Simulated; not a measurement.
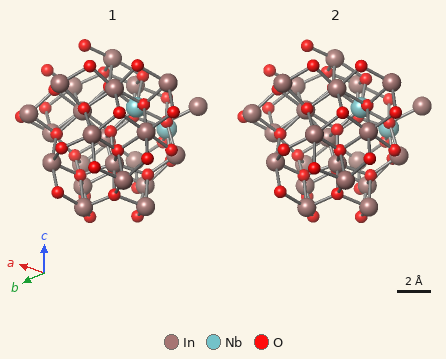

Two geometries of a defect cell of composition In30Nb2O48, drawn at one scale. One is the start of a relaxation, the other its converged end. A ball-and-stick model of the atoms within 5.8 Å of the atom that moves most (axes of the cell of the calculation (origin shifted)), seen from a free direction.

The calculation used an electronic-structure code, DFT, PBEsol, PAW, plane waves. (plane-wave cutoff 420 eV; k-point mesh 1 × 1 × 1; mesh shifted by (0.25, 0.25, 0.25); collinear spin; atoms relaxed in a fixed cell; force threshold 0.03 eV/Å; at most 80 steps)

**Which one is relaxed?**

Structure 2 is the relaxed one. The energy falls by 2.399 eV per cell of the calculation in 6 geometry steps. The largest force component goes from 2 to 0.014 eV/Å. The largest move is that of an O atom, 0.24 Å along [−2 −3 2]. By element the largest moves are O 0.24 Å, Nb 0.12 Å, In 0.10 Å. The cell stays as it was. Some distances before and after: Nb–O 2.217 → 1.995 Å, Nb–O 2.223 → 2.041 Å, Nb–Nb 3.353 → 3.180 Å, Nb–O 2.183 → 2.012 Å. Bond angles that change, for instance: In–O–In 124.4° → 116.1°, O–In–O 79.6° → 72.1°, In–O–Nb 98.6° → 106.1°.

Timing: the PBEsol relaxation behind this (80 atoms in its input) took 17 s (wall time) on one NVIDIA GB200 GPU, with 8 threads of Arm Neoverse V2. The command was `dft run in.yaml --threads 8 --pin off --max-ram 118750MiB --runs-dir r --events-out ev --progress --plain --backend cuda --devices 0, --max-vram 170GiB`. The host was shared, so the time is rough. The program was a development build.
